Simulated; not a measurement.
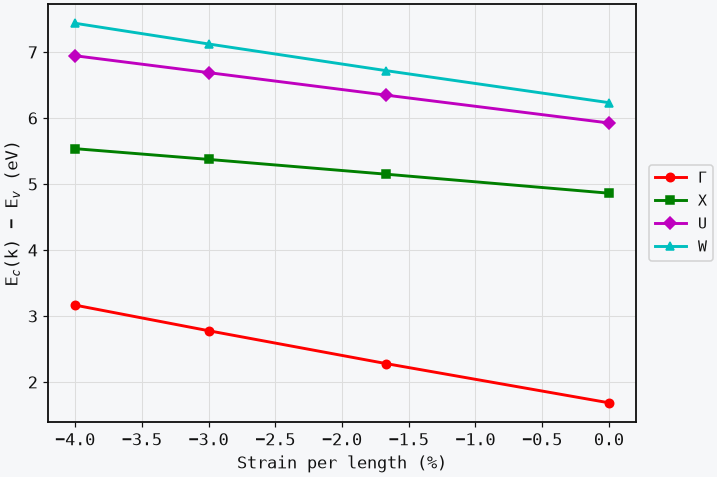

Lowest conduction level at each named k point, counted from the valence-band top at W. The names follow the standardised cell of this lattice; in reduced coordinates of the cell that was run, X is (0.5, 0, 0.5), U is (0.625, 0.25, 0.625) and W is (0.5, 0.25, 0.75).

System: fluorite-type SnO2, space group Fm-3m, 3 atoms in the primitive cell, relaxed with r2SCAN; unstrained, cubic a = 5.067 Å. All lengths are scaled by the strain listed; symmetry fixes the atoms. Points keep the names and reduced coordinates of the unstrained primitive cell. Level of theory: HSE06, built-in PAW set, no spin polarisation, no spin-orbit coupling, 6×6×6 k mesh, 420 eV cutoff, fixed occupations.

How does each level move from −4 % to 0 %?

Answer. Γ falls by 1.48 eV, X falls by 0.68 eV, U falls by 1.02 eV and W falls by 1.21 eV.

How fast do the levels move with strain?

Answer. Straight lines through the points have slopes of −370 at Γ, −169 at X, −255 at U and −300 at W (meV for each 1 % of strain).

Which of these conduction levels is lowest, and does that change?

Answer. The lowest is the one at Γ, over the whole range, so among these points the gap stays indirect.

The values:
| strain | Γ (eV) | X (eV) | U (eV) | W (eV) |
| --- | --- | --- | --- | --- |
| −4 % | 3.16 | 5.54 | 6.94 | 7.43 |
| −3 % | 2.78 | 5.37 | 6.69 | 7.12 |
| −1.67 % | 2.28 | 5.15 | 6.35 | 6.72 |
| 0 % | 1.68 | 4.86 | 5.92 | 6.23 |

The PAW data sets were made with another functional. The cell was built by a generator and needn't be a form met in nature. The k mesh is thin for exact exchange. The usual form of SnO2 is rutile.

Time and hardware: 4 timed runs behind this (HSE06 single point; inputs of 3 atoms) took 20 s to 4 min of wall time each, on 2 to 4 threads of Intel Xeon at 2.7 GHz (where recorded). Some hosts were shared, so the times are rough. The program was a development build.
